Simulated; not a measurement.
**Band-structure calculation, with input and output: K₂S**

K₂S (I4/mmm, 3 atoms in the cell), computed with DFT, PBE, plane waves, PAW, no spin polarisation.

The structure was built on a prototype by a generator. The geometry comes from this level: r2SCAN (a point of a series of strains). It belongs to a series of runs on one base structure; here: uniaxial_x strain +1.0%. Figures and captions count atoms from 1; the log counts them from 0 in places.

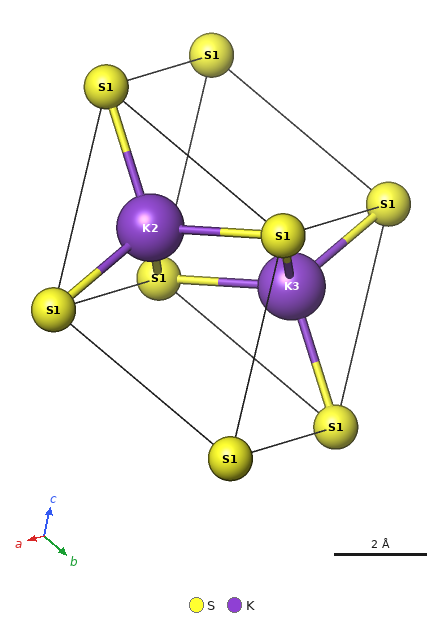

**Figure 1.** The structure as given in the input (ball-and-stick view of the reduced cell, seen slightly off an axis; atoms are numbered from 1 in the order of the input). Near neighbours in the crystal (not all of them lie inside the picture): S has 8 K at 3.22 Å; K has 4 S at 3.22 Å.

### Input file
```yaml
crystal:
  lattice:
    - [0.0, 3.7027568457, 3.7027568457]
    - [3.7397844141, 0.0, 3.7027568457]
    - [3.7397844141, 3.7027568457, 0.0]
  atoms:
    - { symbol: S, position: [0.0, 0.0, 0.0] }
    - { symbol: K, position: [0.25, 0.25, 0.25] }
    - { symbol: K, position: [0.75, 0.75, 0.75] }
kpoints:
  mp_grid: { grid: [6, 6, 6] }
  band_path:
    path:
      - [0.0, 0.0, 0.0]
      - [0.5, 0.0, 0.5]
      - [0.625, 0.25, 0.625]
      - [0.375, 0.375, 0.75]
      - [0.5, 0.5, 0.5]
      - [0.5, 0.25, 0.75]
      - [0.0, 0.5, 0.5]
    npoints: 1
hamiltonian:
  xc: pbe
scf:
  occupations: { method: fermi_dirac, width: 0.02 }
  n_extra_bands: 4
output:
  forces: true
  stress: true
  eigenvalues: true
```

Hardware: 2 threads of an Arm (aarch64) CPU, shared host.

Launched with:
```bash
dft run input.yaml --threads 2 --pin off --max-ram 2211MiB --backend cpu --events-out ev --progress --plain --runs-dir out
```

### Output
```
scf.n_extra_bands = 4 over 12 filled bands (N_el = 24.0): the run solves 16 bands
Engine: dft, aarch64-unknown-linux-gnu
Pseudopotentials: kind: paw
Pseudopotential: S, paw, valence charge 6, recommended cutoff 420 eV (normal), S.paw
Pseudopotential: K, paw, valence charge 9, recommended cutoff 420 eV (normal), K.paw
Functional definition: PBE
  parameter kappa = 0.804
  parameter beta = 0.06672455060314922
  exchange = pbe_x(kappa = kappa, mu = beta*pi^2/3)
  correlation = pbe_c(beta = beta)
Crystal: 3 atoms, lattice volume = 102.548 Å³
Basis set: ecut = 420 eV, 2005 PW (Γ), exchange–correlation on 72×72×72 points (8 copies of the dense FFT grid, shifted against one another)
Bands: 16, of which v1, the nominal top of the filled ones, is band 12 counted from 1 (11 counted from 0)
Symmetry: 16 space group operations
Space group: I4/mmm (ITA 139), of the structure as read, at distance tolerance 4.7e-5 Å
k-points: 30 of 216
Non-local potential: S, projectors of the file, l = 0: 2, l = 1: 2, l = 2: 2
Non-local potential: K, projectors of the file, l = 0: 3, l = 1: 2, l = 2: 2
PAW form: soft (Blöchl's): semilocal exchange-correlation on the pseudo side does not see the compensation charge
PAW one-centre angular grid: S, 110 points (default); XC on 64 Gauss nodes
PAW one-centre angular grid: K, 110 points (default); XC on 64 Gauss nodes
Initial density: superposition of atomic densities (neutral atoms: chi_scale 0, normalization atom), corrected by the library's trained network
Initial wavefunctions: pseudopotential atomic-orbital guess
Functional: x = pbe(κ = 0.804, μ = 0.2195149727645171), c = pbe(β = 0.06672455060314922)
SCF iter   1: F=—  HF=-3980.859142 eV  |F-HF|=—  |Δ(HF+E_count)|=         —  Δρ=5.62e-4  dr2=7.12e-4  ethr=1.77e-3  ⟨swp⟩=6.3  Hψ=2815  notcnv=0
preconditioner: auto → none  [insulator: Δε(μ)=2.364 eV  Ē_g=14.027 eV  σ=0.020 eV  W_gap=1.00  n_scr=14 (ndim 8)  ℏωp=16.4 eV  f_vac=0.138  D(μ)=0.00/eV (n_scr^D=0)  ε∞_Penn≈2.4]
SCF iter   2: F=—  HF=-3980.858007 eV  |F-HF|=—  |Δ(HF+E_count)|=   1.13e-3  Δρ=4.51e-4  dr2=3.57e-4  ethr=2.96e-6  ⟨swp⟩=2.1  Hψ=1171  notcnv=0
SCF iter   3: F=—  HF=-3980.857926 eV  |F-HF|=—  |Δ(HF+E_count)|=   8.11e-5  Δρ=1.43e-4  dr2=1.94e-5  ethr=1.49e-6  ⟨swp⟩=2.0  Hψ=597  notcnv=0
SCF iter   4: F=—  HF=-3980.857925 eV  |F-HF|=—  |Δ(HF+E_count)|=   6.27e-7  Δρ=9.40e-5  dr2=1.31e-5  ethr=8.08e-8  ⟨swp⟩=3.0  Hψ=866  notcnv=0
SCF iter   5: F=—  HF=-3980.857922 eV  |F-HF|=—  |Δ(HF+E_count)|=   3.08e-6  Δρ=4.08e-5  dr2=2.26e-6  ethr=5.46e-8  ⟨swp⟩=2.0  Hψ=555  notcnv=0
SCF iter   6: F=-3980.857921 eV  HF=-3980.857921 eV  |F-HF|=6.14e-8  |Δ(HF+E_count)|=   5.82e-7  Δρ=7.65e-6  dr2=8.28e-8  ethr=4.17e-10  ⟨swp⟩=3.0  Hψ=1913  notcnv=0
SCF 1 converged in 6 iterations: F = -3980.857921 eV  dr2 = 8.28e-8
  greatest PAW one-centre occupation: 0.988 electrons in one spin orbital (limit 2), on the K atom at site 2 (counted from 0), in its partial waves of l = 0
NSCF: frozen V_eff on 7 k-points
SCF converged after 6 iterations
Free energy (F): -3980.857921 eV
Harris-Foulkes:  -3980.857921 eV  (|F-HF|=6.14e-8)
Internal energy: -3980.857921 eV  (E = F + TS)
E sigma→0 (E₀):  -3980.857921 eV
Fermi energy:    3.766027 eV
--- Per-component energies (eV) ---
  E_band       = -228.758130
  E_kinetic    = 615.759138
  E_local      = -1381.567762  (includes V_loc(G=0)·N_el)
  E_nonlocal   = 53.706378
  E_hartree    = 482.365138
  E_xc         = -368.559439
  E_vxc        = -418.651667  (∫ρ·V_xc dr)
  E_paw        = -2163.992908  (= ΣΔE_a)
  E_vpaw       = -62.732046  (= ΣTr[D̂ρ^β])
  E_aug_tail   = -0.000005  (compensation charges beyond the density's cutoff)
  E_ewald      = -1218.568463
  E_smearing   = -0.000000  (= −TS)
  E_closure    = -0.000000  (closes the sum)
  Σ components = -3980.857921   (vs F -3980.857921, Δ=0.00e0)
--- Forces (eV/Å), atoms counted from 1 ---
  atom   1  S      0.00000000    -0.00000000    -0.00000000
  atom   2  K     -0.00000000     0.00000000    -0.00000000
  atom   3  K      0.00000000     0.00000000     0.00000000
  max |Σ_I F_I| component: 6.94e-18 eV/Å
--- Stress (GPa, compression-positive) ---
        0.088191       0.000000       0.000000
        0.000000       0.326629      -0.000000
        0.000000      -0.000000       0.326629
  P = ⅓ Tr σ = 0.2471 GPa (2.471 kbar)
--- Band table (eV; the first three rows and the last of 30) ---
  k-point 0: bands = ["-26.6859", "-26.6068", "-10.2845", "-10.2845", "-10.2618", "-10.0503", "-10.0439", "-10.0439", "-7.0539", "2.3566", "2.3668", "2.3668", "4.9063", "7.9931", "8.0304", "9.9047"]
  k-point 1: bands = ["-26.6803", "-26.6119", "-10.2760", "-10.2704", "-10.2515", "-10.0867", "-10.0647", "-10.0619", "-7.0036", "2.1892", "2.3900", "2.3986", "5.4472", "8.0307", "8.0697", "9.4249"]
  k-point 2: bands = ["-26.6654", "-26.6259", "-10.2641", "-10.2303", "-10.2190", "-10.1591", "-10.1097", "-10.1092", "-6.9089", "1.9932", "2.4502", "2.4627", "6.4591", "8.1867", "8.2309", "8.4500"]
  k-point 29: bands = ["-26.6511", "-26.6389", "-10.4602", "-10.3627", "-10.2471", "-10.0927", "-10.0006", "-9.9864", "-6.8200", "1.9975", "2.3601", "2.5333", "6.2100", "8.0286", "8.6097", "9.3973"]
```

### File bands.tsv
```
# k_distance	band_0	band_1	band_2	band_3	band_4	band_5	band_6	band_7	band_8	band_9	band_10	band_11	band_12	band_13	band_14	band_15
# fermi_ev = 3.766027
# lock_threshold_ev = 1e-6
# [0, 0, 0] at k_distance = 0.000000
# [0.5, 0, 0.5] at k_distance = 0.848447
# [0.625, 0.25, 0.625] at k_distance = 1.146937
# [0.375, 0.375, 0.75] at k_distance = 1.663079
# [0.5, 0.5, 0.5] at k_distance = 2.181790
# [0.5, 0.25, 0.75] at k_distance = 2.781733
# [0, 0.5, 0.5] at k_distance = 3.728454
# levels_relative_to = fermi_ev
# free_energy_ev = -3980.857921
# largest_residual_norms_ev = 1.016e-3 1.036e-3 1.661e-4 2.002e-4 9.509e-4 1.814e-4 1.819e-4 1.870e-4 5.366e-4 1.636e-3 1.509e-3 1.384e-3 1.010e-3 1.002e-3 8.716e-4 1.641e-3
0.000000	-30.451899	-30.372829	-14.050555	-14.050555	-14.027811	-13.816329	-13.809891	-13.809891	-10.819917	-1.409445	-1.399179	-1.399179	1.140304	4.227053	4.264405	6.138629
0.848447	-30.423138	-30.398871	-14.242591	-14.111370	-14.088119	-13.779173	-13.773584	-13.745376	-10.587442	-1.944096	-1.222612	-1.216491	2.301385	4.043960	5.338016	5.404064
1.146937	-30.415664	-30.406477	-14.216383	-14.079588	-14.054650	-13.824472	-13.815677	-13.754178	-10.589338	-1.752909	-1.421324	-1.233458	2.518593	4.199368	5.066452	5.448373
1.663079	-30.415664	-30.406477	-14.216383	-14.079588	-14.054650	-13.824472	-13.815677	-13.754178	-10.589338	-1.752909	-1.421324	-1.233458	2.518593	4.199368	5.066452	5.448373
2.181790	-30.411498	-30.411411	-14.030886	-13.954934	-13.942439	-13.936295	-13.933377	-13.927706	-10.630283	-1.825826	-1.285600	-1.271045	3.482048	3.753624	4.559082	4.606200
2.781733	-30.411033	-30.411033	-14.219345	-14.136028	-13.936692	-13.936692	-13.760708	-13.758325	-10.585611	-1.589460	-1.589460	-1.236040	2.497191	4.519270	4.519270	5.455926
3.728454	-30.426094	-30.395997	-14.225912	-14.106801	-14.106801	-13.776504	-13.776504	-13.747637	-10.584289	-1.958137	-1.206939	-1.206939	2.281609	4.076991	5.271310	5.363541
```

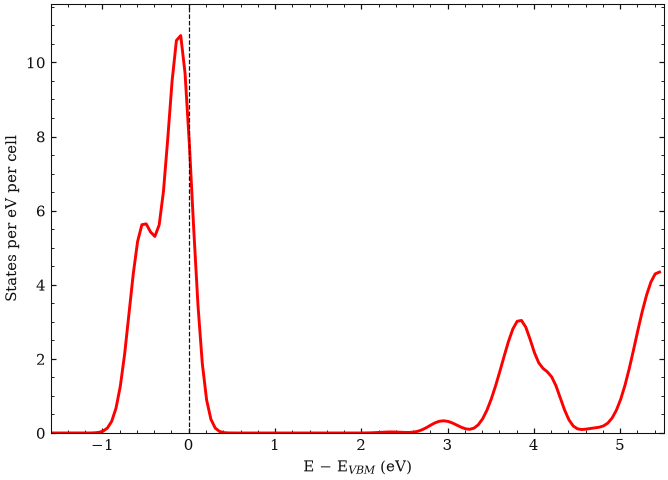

**Figure 2.** Density of states (the curve is built from the levels of the k mesh with Gaussians 0.3 eV wide, which also blur the band edges), with energies from the valence-band top. There is a gap of 2.35 eV on the k-point mesh. Small ripples come from the finite k-point mesh.

### Summary

| quantity | value |
| --- | --- |
| outcome | converged |
| space group (tolerance 0.01 Å) | I4/mmm (139) |
| electrons treated | 24 |
| free energy | −3980.8579 eV |
| Fermi energy | 3.766 eV |
| gap on the k-point mesh | 2.35 eV |
| pressure | 0.25 GPa |
| largest force (length of the vector) | under 0.001 eV/Å |
| wall time | 2 s (CPU time 3.8 s) |
| peak memory | 0.35 GiB |
